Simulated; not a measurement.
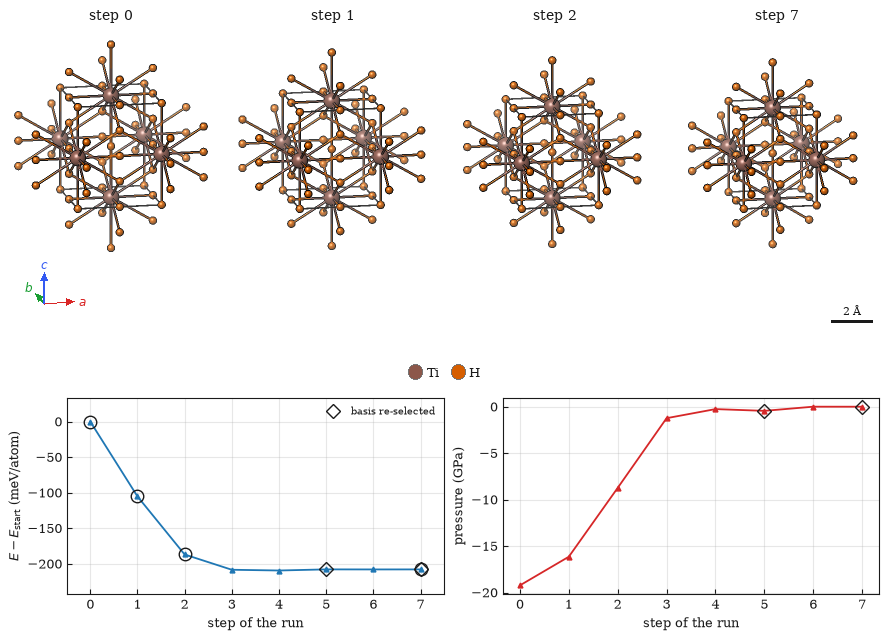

Frames of a relaxation of crystalline TiH5 (a generated structure, set up in I4/mmm) (coarse preliminary run), marked on the history of the run. The picture is a ball-and-stick view of the conventional cell (2 times the calculation's cell), seen slightly off an axis. Lengths and directions refer to the drawn axes.

Theory: DFT PBE, scalar-relativistic, plane waves, PAW.

Input file:
```yaml
crystal:
  lattice:
    - [-2.13628454, 2.13628454, 2.6071835]
    - [2.13628454, -2.13628454, 2.6071835]
    - [2.13628454, 2.13628454, -2.6071835]
  atoms:
    - { symbol: Ti, position: [0.5, 0.5, 0.0] }
    - { symbol: H, position: [0.75, 0.25, 0.5] }
    - { symbol: H, position: [0.25, 0.75, 0.5] }
    - { symbol: H, position: [0.5, 0.0, 0.5] }
    - { symbol: H, position: [0.0, 0.5, 0.5] }
    - { symbol: H, position: [0.0, 0.0, 0.0] }
basis:
  ecutwfc: 420
kpoints:
  mp_grid: { grid: [6, 6, 6] }
hamiltonian:
  xc: pbe
scf:
  occupations: { method: gaussian, width: 0.1 }
  lower_state_search: "off"
output:
  forces: true
  stress: true
  eigenvalues: true
relax:
  adjacent_minimum: "off"
  f_tol: 0.04
  max_steps: 70
  cell: { stress_tol: 0.4 }
```

Launched with:
```bash
dft run input.yaml --threads 1 --pin off --max-ram 2560MiB --backend cpu --events-out ev --progress --plain --runs-dir out
```

> Describe the path.

After 5 accepted moves (7 points after the start) the energy has fallen by 208 meV per atom. All forces vanish by symmetry, so only the cell relaxes. The pressure goes from −19.23 to 0.00 GPa. The SCF was repeated twice at an unchanged geometry on a basis and grid sized afresh for the cell, which shifted the energy by 1.6 meV per atom at most. The atoms keep their places relative to the cell (all moves are under 0.005 Å). Cell: a = b 4.273 → 3.715 Å (−13.1 %), c 5.214 → 4.657 Å (−10.7 %). Volume −32.5 %. Among the contacts that change: Ti1–H2 2.503 → 2.192 Å, Ti1–H4 2.136 → 1.857 Å, Ti1–H6 2.607 → 2.328 Å. The space group stays I4/mmm (No. 139). Energy changes below include the shifts from bases selected anew. From step 0 to 1: volume −11.5 %, energy −105 meV per atom. From step 1 to 2: volume −14.1 %, energy −81.7 meV per atom. From step 2 to 7: volume −11.1 %, energy −21.0 meV per atom.

Time and hardware: the PBE cell relaxation behind this (6 atoms in its input) needed 10 s of wall time on one thread of Arm Neoverse V1, with a peak memory of 0.31 GiB. The host was shared, and the program was a development build.
